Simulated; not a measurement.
Ga2SbAs (space group P-4m2, No. 115): the geometry relaxed with DFT, PBE, plane waves, PAW; the starting structure was generated, so it need not be a known form of this composition.

```cif
data_structure
_symmetry_space_group_name_H-M 'P-4m2'
_symmetry_Int_Tables_number 115
_cell_length_a 4.2359
_cell_length_b 4.2359
_cell_length_c 5.9780
_cell_angle_alpha 90.000
_cell_angle_beta 90.000
_cell_angle_gamma 90.000
_cell_volume 107.26
loop_
_atom_site_label
_atom_site_type_symbol
_atom_site_symmetry_multiplicity
_atom_site_Wyckoff_symbol
_atom_site_fract_x
_atom_site_fract_y
_atom_site_fract_z
_atom_site_occupancy
As1 As 1 a 0.00000 0.00000 0.00000 1
Ga1 Ga 2 g 0.00000 0.50000 0.76710 1
Sb1 Sb 1 c 0.50000 0.50000 0.50000 1
```

Bonds are taken as As–Ga below 2.9 Å and Ga–Sb below 3 Å. Simplification: prune 0- and 1-connected atoms, fold 2-connected ones into links.

Derive the underlying net.

The result is a uninodal 4-connected, three-periodic net: As, Ga and Sb are 4-connected nodes. It is the dia net, known from diamond, zinc blende and cristobalite. It is a single net, without interpenetration.

```
         node  links  point symbol  coordination sequence
As, Ga and Sb      4            6⁶       4 12 24 42 64 92
```

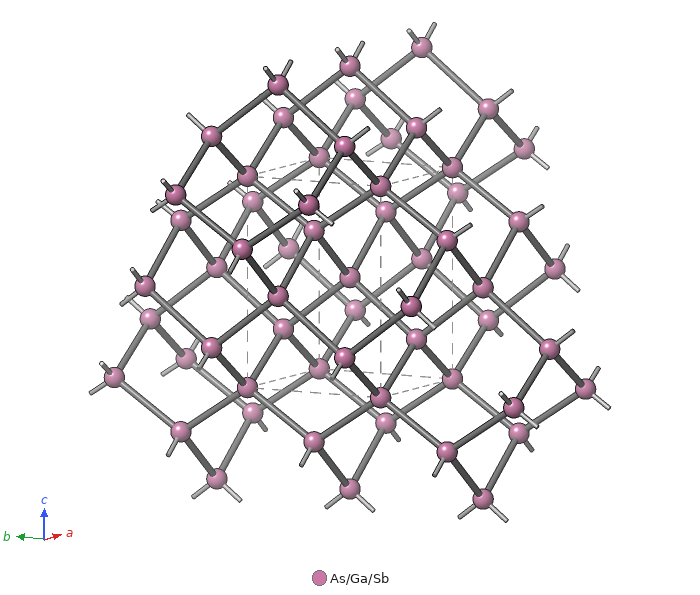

Nodes are coloured by topological kind. Edges to nodes outside the piece are drawn as stubs.

Cost: the PBE relaxation behind this (4 atoms in its input) needed 32 s of wall time on 2 threads (processor not recorded). The program was a development build.
